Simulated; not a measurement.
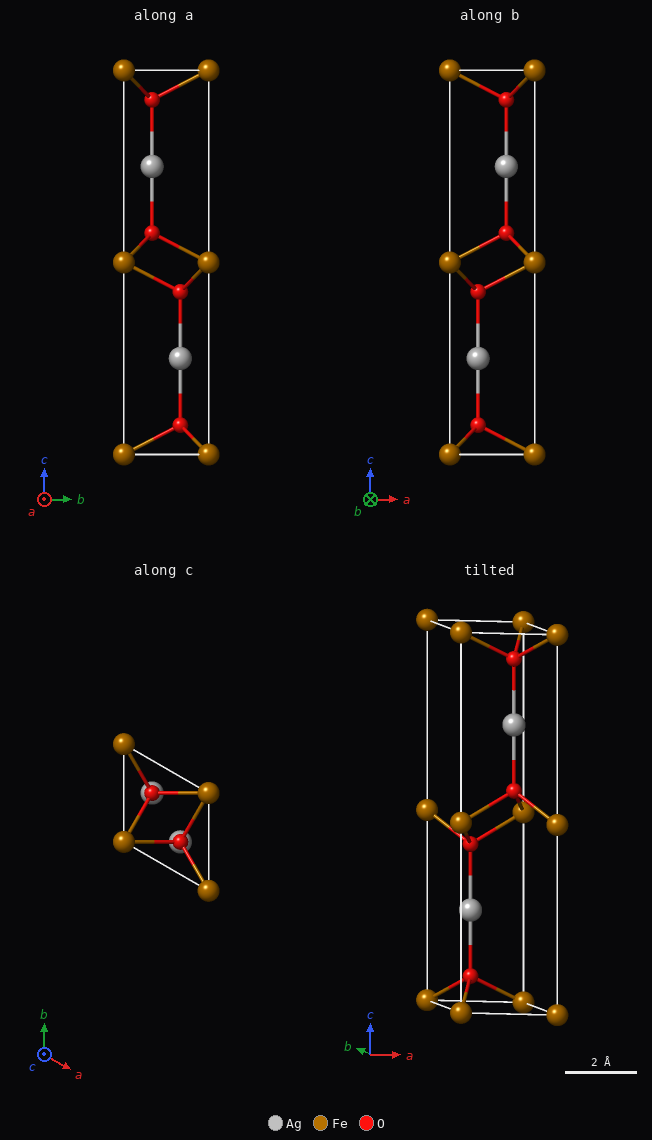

The figure gives a ball-and-stick picture of the atoms, viewed along the a axis, along the b axis, along the c axis and slightly off an axis. Thin lines show the conventional unit cell, with boundary atoms drawn in all their periodic places.

Lattice parameters: a = 2.7884 Å, b = 2.7884 Å, c = 10.9558 Å, α = 90.000°, β = 90.000°, γ = 120.000°.

Q: Give the structure in the form of a CIF with its space group and independent sites, with free fractional coordinates to two decimals.

A:
```cif
data_structure
_symmetry_space_group_name_H-M 'P 63/m m c'
_symmetry_Int_Tables_number 194
_cell_length_a 2.7884
_cell_length_b 2.7884
_cell_length_c 10.9558
_cell_angle_alpha 90.000
_cell_angle_beta 90.000
_cell_angle_gamma 120.000
_cell_volume 73.77
loop_
_atom_site_label
_atom_site_type_symbol
_atom_site_symmetry_multiplicity
_atom_site_Wyckoff_symbol
_atom_site_fract_x
_atom_site_fract_y
_atom_site_fract_z
_atom_site_occupancy
Ag1 Ag 2 c 0.3333 0.6667 0.25 1
Fe1 Fe 2 a 0.00 0.00 0.00 1
O1 O 4 f 0.3333 0.6667 0.08 1
```

The geometry is that of a generated cell, made by putting these elements into a known structure type (the compound may or may not exist in this form), without relaxation. It was the input of a calculation with the program.

At this level of theory the cell isn't at rest (compressed, at 66 GPa), so its distances can differ from those at equilibrium, the more so the softer the solid.

The run behind this (8 atoms in its input) needed 3.3 min of wall time on one thread (processor not recorded). The command was `dft run input.yaml --threads 1 --pin off --max-ram 2560MiB --backend cpu --events-out ev --progress --plain --runs-dir out`. The program was a development build.
